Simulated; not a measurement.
System: CdI2-type MgBr₂, space group P-3m1, 3 atoms in the cell, relaxed with r2SCAN+rVV10; a = 3.827 Å, c = 6.269 Å (hexagonal axes). Starting point: PBE, built-in PAW set, no spin polarisation, no spin-orbit coupling, 6×6×2 k mesh, 420 eV cutoff, fixed occupations. Many-body step: G0W0 with empty bands 129, screening cutoff 80 eV and frequency treatment contour deformation.

In PBE the smallest gap over these k points is 4.36 eV, with direct gaps of 4.36 eV at Γ, 5.81 eV at A and 5.92 eV at M.

### What does G0W0 give?

Over the k points that were corrected, the smallest gap goes from 4.36 eV in PBE (direct at Γ) to 6.38 eV in G0W0 (direct at Γ), a change of +2.02 eV (+46 %). Counted from the valence top, the lowest empty level moves by +2.02 eV at Γ, +2.18 eV at A and +2.09 eV at M; over the 12 points that were corrected the shifts run from +2.02 to +2.38 eV: a spread of 0.36 eV on a mean of 2.18 eV, so one scissor shift describes this level only roughly. The top filled level also moves against the valence top, by −0.15 eV at K. The quasiparticle weight (renormalisation factor) lies between 0.79 and 0.84 for the top filled and first empty levels.

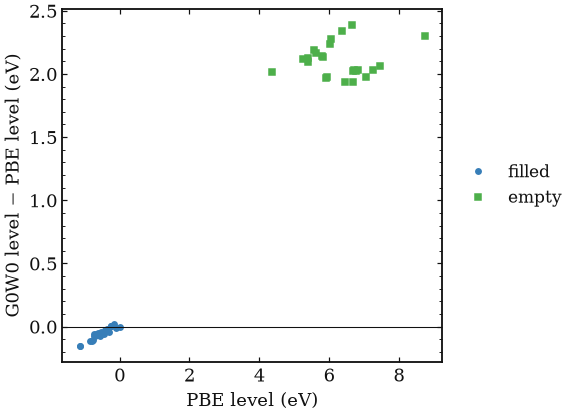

Change of each level from PBE to G0W0 against its PBE energy, both sets counted from their own valence top.

| k point | PBE direct gap (eV) | G0W0 direct gap (eV) |
| --- | --- | --- |
| Γ | 4.36 | 6.38 |
| A | 5.81 | 8.00 |
| M | 5.92 | 8.05 |

The k mesh is coarse (spacing up to 0.50 Å⁻¹), so the values aren't converged. Spin-orbit coupling is left out, which matters for Br. Bands, cutoffs and mesh are finite, so these values aren't at the basis limit.

Timing: the run behind this (3 atoms in its input) needed 22 s (wall time) on 2 threads of Arm Neoverse V2, with a peak memory of 0.37 GiB. Command: `dft run input.yaml --threads 2 --pin off --max-ram 3686MiB --backend cpu --events-out ev --progress --plain --runs-dir out`. The host was shared, so the time is rough. The program was a development build.
